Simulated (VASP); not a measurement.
## Run report: Si, geometry relaxation (part 2 of 2)

Continued. System: Si (1 atom in the cell). Method: Kohn-Sham DFT of a periodic cell, PBE, VASP PAW PBE potentials, recommended, no spin polarisation (VASP 6.6.1); cutoff 600 eV, 8×8×8 k-mesh, Gaussian smearing of 0.1 eV. The structure was made by swapping elements on the sites of another compound; it need not be a known phase. It belongs to a series of runs on one base structure; here: Ba type (Cmmm, No. 65).

Geometry of the input (Å; fractional positions):
```
1.4436  -2.3268  0.0000
1.4436  2.3268  0.0000
0.0000  0.0000  2.3646
Si 0.0000  0.0000  0.0000
```

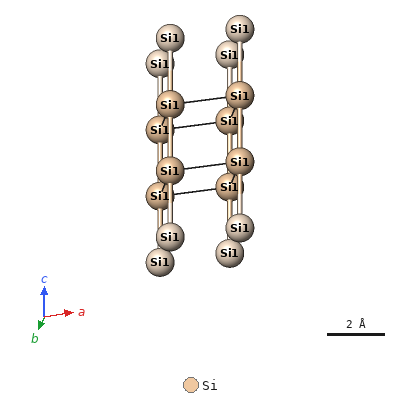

The geometry at step 6 of the log (ball-and-stick view of the cell of the calculation, seen at an oblique angle; neighbours outside the cell are drawn fainter; atoms are numbered from 1 in the order of the input).

### Parts of OUTCAR, continued
```
 Free energy of the ion-electron system (eV)
  ---------------------------------------------------
  ext. energy  EPLUGINS =         0.00000000
  ---------------------------------------------------
  free energy    TOTEN  =        -5.05707242 eV

  energy without entropy =       -5.05574973  energy(sigma->0) =       -5.05641108

------------------------ aborting loop because EDIFF is reached ----------------------------------------

  FORCE on cell =-STRESS in cart. coord.  units (eV):
  Direction    XX          YY          ZZ          XY          YZ          ZX
  --------------------------------------------------------------------------------------
  -------------------------------------------------------------------------------------
  Total       -0.6863598     -0.6034295      0.6546444      0.0000000      0.0000000      0.0000000
  in kB      -69.2265845    -60.8621928     66.0277451      0.0000000      0.0000000      0.0000000
  external PRESSURE =     -21.3536774 kB  Pullay stress =       0.0000000 kB

 VOLUME and BASIS-vectors are now :
 -----------------------------------------------------------------------------
  energy-cutoff  :      600.00
  volume of cell :       15.89
      direct lattice vectors                 reciprocal lattice vectors
     1.443560896 -2.326817065  0.000000000     0.346365714 -0.214885823  0.000000000
     1.443560896  2.326817065  0.000000000     0.346365714  0.214885823  0.000000000
     0.000000000  0.000000000  2.364624561     0.000000000  0.000000000  0.422900115

 POSITION                                       TOTAL-FORCE (eV/Angst)
 -----------------------------------------------------------------------------------
      0.00000      0.00000      0.00000         0.000000      0.000000      0.000000
 -----------------------------------------------------------------------------------
    total drift:                               -0.000000      0.000000      0.000000

  FREE ENERGIE OF THE ION-ELECTRON SYSTEM (eV)
  ---------------------------------------------------
  free  energy   TOTEN  =        -5.0570724190 eV

  energy  without entropy=       -5.0557497331  energy(sigma->0) =       -5.05641108

--------------------------------------- Ionic step        2  -------------------------------------------

 number of electron       4.0000000 magnetization

------------------------ aborting loop because EDIFF is reached ----------------------------------------

  FORCE on cell =-STRESS in cart. coord.  units (eV):
  Direction    XX          YY          ZZ          XY          YZ          ZX
  --------------------------------------------------------------------------------------
  -------------------------------------------------------------------------------------
  Total       -0.9434001      0.3583206      0.2751791     -0.0000000      0.0000000      0.0000000
  in kB      -98.2578984     37.3201435     28.6607129     -0.0000000      0.0000000      0.0000000
  external PRESSURE =     -10.7590140 kB  Pullay stress =       0.0000000 kB

 VOLUME and BASIS-vectors are now :
 -----------------------------------------------------------------------------
  energy-cutoff  :      600.00
  volume of cell :       15.38
      direct lattice vectors                 reciprocal lattice vectors
     1.395761967 -2.259080996  0.000000000     0.358227271 -0.221328939  0.000000000
     1.395761967  2.259080996  0.000000000     0.358227271  0.221328939  0.000000000
     0.000000000  0.000000000  2.439303616     0.000000000  0.000000000  0.409953067

 POSITION                                       TOTAL-FORCE (eV/Angst)
 -----------------------------------------------------------------------------------
      1.39576     -2.25908      0.00000         0.000000     -0.000000      0.000000
 -----------------------------------------------------------------------------------
    total drift:                               -0.000000      0.000000      0.000000

  FREE ENERGIE OF THE ION-ELECTRON SYSTEM (eV)
  ---------------------------------------------------
  free  energy   TOTEN  =        -5.0985640366 eV

  energy  without entropy=       -5.0964895461  energy(sigma->0) =       -5.09752679

--------------------------------------- Ionic step        3  -------------------------------------------

 number of electron       4.0000000 magnetization

------------------------ aborting loop because EDIFF is reached ----------------------------------------

  FORCE on cell =-STRESS in cart. coord.  units (eV):
  Direction    XX          YY          ZZ          XY          YZ          ZX
  --------------------------------------------------------------------------------------
  -------------------------------------------------------------------------------------
  Total       -0.0946672      0.4609595     -0.1270341      0.0000000      0.0000000      0.0000000
  in kB      -10.1890426     49.6131122    -13.6726878      0.0000000      0.0000000      0.0000000
  external PRESSURE =       8.5837940 kB  Pullay stress =       0.0000000 kB

 VOLUME and BASIS-vectors are now :
 -----------------------------------------------------------------------------
  energy-cutoff  :      600.00
  volume of cell :       14.89
      direct lattice vectors                 reciprocal lattice vectors
     1.350960336 -2.195592411  0.000000000     0.370107091 -0.227728971  0.000000000
     1.350960336  2.195592411  0.000000000     0.370107091  0.227728971  0.000000000
     0.000000000  0.000000000  2.509299818     0.000000000  0.000000000  0.398517544

 POSITION                                       TOTAL-FORCE (eV/Angst)
 -----------------------------------------------------------------------------------
      0.00000      0.00000      0.00000        -0.000000      0.000000      0.000000
 -----------------------------------------------------------------------------------
    total drift:                                0.000000     -0.000000      0.000000

  FREE ENERGIE OF THE ION-ELECTRON SYSTEM (eV)
  ---------------------------------------------------
  free  energy   TOTEN  =        -5.0992377319 eV

  energy  without entropy=       -5.0972522155  energy(sigma->0) =       -5.09824497

[... ionic steps 4 to 10 ...]

--------------------------------------- Ionic step       11  -------------------------------------------

 number of electron       4.0000000 magnetization

------------------------ aborting loop because EDIFF is reached ----------------------------------------

  FORCE on cell =-STRESS in cart. coord.  units (eV):
  Direction    XX          YY          ZZ          XY          YZ          ZX
  --------------------------------------------------------------------------------------
  -------------------------------------------------------------------------------------
  Total       -0.0586195      0.0012516      0.0150892      0.0000000      0.0000000      0.0000000
  in kB       -6.1838921      0.1320304      1.5917945      0.0000000      0.0000000      0.0000000
  external PRESSURE =      -1.4866891 kB  Pullay stress =       0.0000000 kB

 VOLUME and BASIS-vectors are now :
 -----------------------------------------------------------------------------
  energy-cutoff  :      600.00
  volume of cell :       15.19
      direct lattice vectors                 reciprocal lattice vectors
     1.338846947 -2.311012131  0.000000000     0.373455682 -0.216355420  0.000000000
     1.338846947  2.311012131  0.000000000     0.373455682  0.216355420  0.000000000
     0.000000000  0.000000000  2.454300364     0.000000000  0.000000000  0.407448092

 POSITION                                       TOTAL-FORCE (eV/Angst)
 -----------------------------------------------------------------------------------
      0.00000      0.00000      0.00000         0.000000      0.000000      0.000000
 -----------------------------------------------------------------------------------
    total drift:                                0.000000     -0.000000      0.000000

  FREE ENERGIE OF THE ION-ELECTRON SYSTEM (eV)
  ---------------------------------------------------
  free  energy   TOTEN  =        -5.1235400406 eV

  energy  without entropy=       -5.1222068711  energy(sigma->0) =       -5.12287346

--------------------------------------- Ionic step       12  -------------------------------------------

 number of electron       4.0000000 magnetization

------------------------ aborting loop because EDIFF is reached ----------------------------------------

  FORCE on cell =-STRESS in cart. coord.  units (eV):
  Direction    XX          YY          ZZ          XY          YZ          ZX
  --------------------------------------------------------------------------------------
  -------------------------------------------------------------------------------------
  Total       -0.0548487     -0.0194314     -0.0052612     -0.0000000      0.0000000      0.0000000
  in kB       -5.7782483     -2.0470788     -0.5542657     -0.0000000      0.0000000      0.0000000
  external PRESSURE =      -2.7931976 kB  Pullay stress =       0.0000000 kB

 VOLUME and BASIS-vectors are now :
 -----------------------------------------------------------------------------
  energy-cutoff  :      600.00
  volume of cell :       15.21
      direct lattice vectors                 reciprocal lattice vectors
     1.338321209 -2.313601700  0.000000000     0.373602388 -0.216113258  0.000000000
     1.338321209  2.313601700  0.000000000     0.373602388  0.216113258  0.000000000
     0.000000000  0.000000000  2.455849003     0.000000000  0.000000000  0.407191158

 POSITION                                       TOTAL-FORCE (eV/Angst)
 -----------------------------------------------------------------------------------
      0.00000      0.00000      0.00000         0.000000      0.000000      0.000000
 -----------------------------------------------------------------------------------
    total drift:                               -0.000000      0.000000      0.000000

  FREE ENERGIE OF THE ION-ELECTRON SYSTEM (eV)
  ---------------------------------------------------
  free  energy   TOTEN  =        -5.1235577367 eV

  energy  without entropy=       -5.1222965948  energy(sigma->0) =       -5.12292717

--------------------------------------- Ionic step       13  -------------------------------------------

 number of electron       4.0000000 magnetization

 Free energy of the ion-electron system (eV)
  ---------------------------------------------------
  ext. energy  EPLUGINS =         0.00000000
  ---------------------------------------------------
  free energy    TOTEN  =        -5.12360952 eV

  energy without entropy =       -5.12231238  energy(sigma->0) =       -5.12296095

 E-fermi :   9.1499     XC(G=0): -10.9341     alpha+bet :-15.8153

 val. band max:        9.0579054969   @ k =   0.5000   0.1250   0.5000
 cond. band min:       9.2366297113   @ k =   0.3750   0.2500   0.3750
 fundamental gap:      0.1787242144
 Fermi energy:         9.1498531116

 k-point     1 :       0.0000    0.0000    0.0000
  band No.  band energies     occupation
      1      -4.5709      2.00000
      2      16.9397      0.00000
      3      17.7391      0.00000
      4      18.8555      0.00000
      5      18.8753      0.00000
      6      21.2064      0.00000

 k-point     2 :       0.1250   -0.0000    0.0000
  band No.  band energies     occupation
      1      -4.1494      2.00000
      2      14.5041      0.00000
      3      17.1941      0.00000
      4      17.9572      0.00000
      5      18.0903      0.00000
      6      21.2515      0.00000

 k-point     3 :       0.2500   -0.0000    0.0000
  band No.  band energies     occupation
      1      -2.8920      2.00000
      2      10.0094      0.00000
      3      15.4356      0.00000
      4      16.7900      0.00000
      5      19.1320      0.00000
      6      22.2825      0.00000

 k-point     4 :       0.3750   -0.0000    0.0000
  band No.  band energies     occupation
      1      -0.8270      2.00000
      2       5.7705      2.00000
      3      14.3513      0.00000
      4      15.8933      0.00000
      5      20.7924      0.00000
      6      24.2007      0.00000

 k-point     5 :       0.5000   -0.0000    0.0000
  band No.  band energies     occupation
      1       1.5498      2.00000
      2       2.6502      2.00000
      3      13.9878      0.00000
      4      15.5675      0.00000
      5      22.2618      0.00000
      6      24.8394      0.00000

 [... the levels of 18 k-points are left out ...]

 k-point    24 :       0.2500   -0.0000    0.1250
  band No.  band energies     occupation
      1      -2.5249      2.00000
      2      10.2288      0.00000
      3      14.5533      0.00000
      4      15.7447      0.00000
      5      18.6222      0.00000
      6      25.6628      0.00000

 [... further k-points ...]

------------------------ aborting loop because EDIFF is reached ----------------------------------------

  FORCE on cell =-STRESS in cart. coord.  units (eV):
  Direction    XX          YY          ZZ          XY          YZ          ZX
  --------------------------------------------------------------------------------------
  -------------------------------------------------------------------------------------
  Total        0.0194519      0.0005598     -0.0232965      0.0000000      0.0000000      0.0000000
  in kB        2.0550312      0.0591374     -2.4611994      0.0000000      0.0000000      0.0000000
  external PRESSURE =      -0.1156769 kB  Pullay stress =       0.0000000 kB

 VOLUME and BASIS-vectors are now :
 -----------------------------------------------------------------------------
  energy-cutoff  :      600.00
  volume of cell :       15.17
      direct lattice vectors                 reciprocal lattice vectors
     1.334371550 -2.313393096  0.000000000     0.374708229 -0.216132745  0.000000000
     1.334371550  2.313393096  0.000000000     0.374708229  0.216132745  0.000000000
     0.000000000  0.000000000  2.456396103     0.000000000  0.000000000  0.407100467

 POSITION                                       TOTAL-FORCE (eV/Angst)
 -----------------------------------------------------------------------------------
      1.33437     -2.31339      0.00000         0.000000      0.000000      0.000000
 -----------------------------------------------------------------------------------
    total drift:                               -0.000000      0.000000      0.000000

  FREE ENERGIE OF THE ION-ELECTRON SYSTEM (eV)
  ---------------------------------------------------
  free  energy   TOTEN  =        -5.1236095153 eV

  energy  without entropy=       -5.1223123752  energy(sigma->0) =       -5.12296095

 reached required accuracy - stopping structural energy minimisation
```

### CONTCAR
```
Si
   1.00000000000000
     1.3343715498805595   -2.3133930962836176    0.0000000000000000
     1.3343715498805595    2.3133930962836176    0.0000000000000000
     0.0000000000000000    0.0000000000000000    2.4563961027788688
  Si
     1
Direct
     1.0000000000000000    0.0000000000000000    0.0000000000000000

  0.00000000E+00  0.00000000E+00  0.00000000E+00
```

### Trajectory as extended XYZ (Å, eV, eV/Å), 13 frames, from step=0 to step=12
```
1
Lattice="1.4436 -2.3268 0.0000 1.4436 2.3268 0.0000 0.0000 0.0000 2.3646" Properties=species:S:1:pos:R:3:forces:R:3 step=0 energy=-5.05707
Si    0.0000    0.0000    0.0000    0.0000   0.0000   0.0000
1
Lattice="1.3958 -2.2591 0.0000 1.3958 2.2591 0.0000 0.0000 0.0000 2.4393" Properties=species:S:1:pos:R:3:forces:R:3 step=1 energy=-5.09856
Si    1.3958   -2.2591    0.0000    0.0000   0.0000   0.0000
1
Lattice="1.3510 -2.1956 0.0000 1.3510 2.1956 0.0000 0.0000 0.0000 2.5093" Properties=species:S:1:pos:R:3:forces:R:3 step=2 energy=-5.09924
Si    0.0000    0.0000    0.0000    0.0000   0.0000   0.0000
1
Lattice="1.3656 -2.2163 0.0000 1.3656 2.2163 0.0000 0.0000 0.0000 2.4864" Properties=species:S:1:pos:R:3:forces:R:3 step=3 energy=-5.10251
Si    0.0000    0.0000    0.0000    0.0000   0.0000   0.0000
1
Lattice="1.3807 -2.2377 0.0000 1.3807 2.2377 0.0000 0.0000 0.0000 2.4629" Properties=species:S:1:pos:R:3:forces:R:3 step=4 energy=-5.10395
Si    0.0000    0.0000    0.0000    0.0000   0.0000   0.0000
1
Lattice="1.3080 -2.2655 0.0000 1.3080 2.2655 0.0000 0.0000 0.0000 2.5020" Properties=species:S:1:pos:R:3:forces:R:3 step=5 energy=-5.10863
Si    0.0000    0.0000    0.0000    0.0000   0.0000   0.0000
1
Lattice="1.3425 -2.2523 0.0000 1.3425 2.2523 0.0000 0.0000 0.0000 2.4834" Properties=species:S:1:pos:R:3:forces:R:3 step=6 energy=-5.11504
Si    0.0000    0.0000    0.0000    0.0000   0.0000   0.0000
1
Lattice="1.3446 -2.2515 0.0000 1.3446 2.2515 0.0000 0.0000 0.0000 2.4823" Properties=species:S:1:pos:R:3:forces:R:3 step=7 energy=-5.11508
Si    0.0000    0.0000    0.0000    0.0000   0.0000   0.0000
1
Lattice="1.3425 -2.2903 0.0000 1.3425 2.2903 0.0000 0.0000 0.0000 2.4474" Properties=species:S:1:pos:R:3:forces:R:3 step=8 energy=-5.12259
Si    0.0000    0.0000    0.0000    0.0000   0.0000   0.0000
1
Lattice="1.3423 -2.2940 0.0000 1.3423 2.2940 0.0000 0.0000 0.0000 2.4441" Properties=species:S:1:pos:R:3:forces:R:3 step=9 energy=-5.12267
Si    0.0000    0.0000    0.0000    0.0000   0.0000   0.0000
1
Lattice="1.3388 -2.3110 0.0000 1.3388 2.3110 0.0000 0.0000 0.0000 2.4543" Properties=species:S:1:pos:R:3:forces:R:3 step=10 energy=-5.12354
Si    0.0000    0.0000    0.0000    0.0000   0.0000   0.0000
1
Lattice="1.3383 -2.3136 0.0000 1.3383 2.3136 0.0000 0.0000 0.0000 2.4558" Properties=species:S:1:pos:R:3:forces:R:3 step=11 energy=-5.12356
Si    0.0000    0.0000    0.0000    0.0000   0.0000   0.0000
1
Lattice="1.3344 -2.3134 0.0000 1.3344 2.3134 0.0000 0.0000 0.0000 2.4564" Properties=species:S:1:pos:R:3:forces:R:3 step=12 energy=-5.12361
Si    1.3344   -2.3134    0.0000    0.0000   0.0000   0.0000
```

Cost: the PBE cell relaxation behind this needed 28 s (wall time) on one MPI rank of Intel Xeon Platinum 8488C (Sapphire Rapids). Launch command: `mpirun -np 1 vasp_std > vasp.out`. The host was shared with other jobs.
